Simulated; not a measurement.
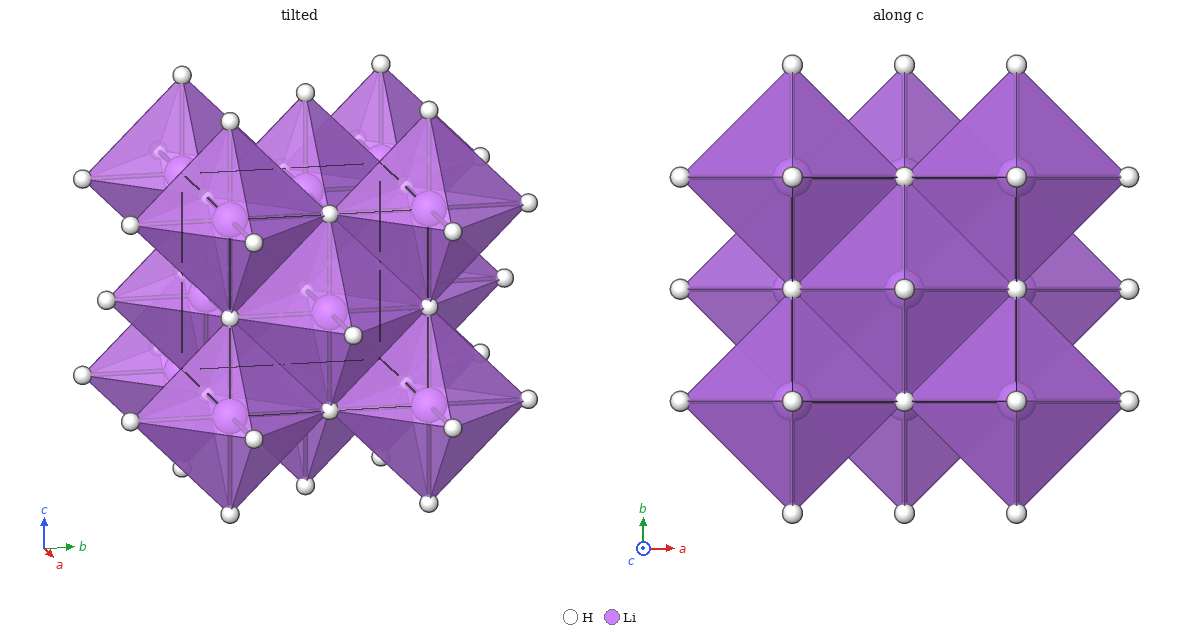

Structure drawing (polyhedral), viewed slightly off an axis and along the c axis. Lines trace the edges of the drawn cell (a repeat of the simulation cell). Some neighbours outside the box are added.

LiH, a = 4.046 Å, b = 4.046 Å, c = 3.993 Å, α = 90.00°, β = 90.00°, γ = 90.00°. Strictly the space group is I4/mmm (No. 139, within 0.01 Å). It is a distorted form of a face-centred cubic structure, space group Fm-3m (No. 225) within 0.25 Å: rock salt (NaCl type). Provenance: a structure type filled with these elements by a generator (whether the compound takes this form wasn't checked). The cell was then strained or its atoms displaced on purpose. It was the input of a calculation with the program.

This one geometry was computed with an electronic-structure code (DFT, plane waves, PAW) at three levels of theory: r2SCAN, HSE06 and PBE. It was relaxed with r2SCAN and then strained.

### How does the band gap change with the level of theory?

PBE: a gap of 2.87 eV, indirect; r2SCAN: a gap of 3.51 eV, indirect; HSE06: a gap of 3.85 eV, indirect.

### Collect the results in a table.

| level | cutoff (eV) | k-mesh of the run's cell | gap (eV) | pressure (GPa) |
| --- | --- | --- | --- | --- |
| r2SCAN | 500 | 10×10×10 | 3.51 | -0.6 |
| HSE06 | 420 | 8×8×8 | 3.85 | -1.1 |
| PBE | 420 | 10×10×10 | 2.87 | -0.6 |

Gaps are taken on the k-mesh, the band path or extra points of each run.

Wall times with 2 atoms in the input: PBE single point, 0.4 s; r2SCAN single point, 0.75 s; HSE06 single point, 9.1 s. They ran on 4 threads of Arm Neoverse V2. Launch command: `dft run input.yaml --threads 4 --pin off --max-ram 4608MiB --backend cpu --events-out ev --progress --plain --runs-dir out`. The times give a sense of scale, and aren't a controlled comparison. The hosts were shared, and the program was a development build.
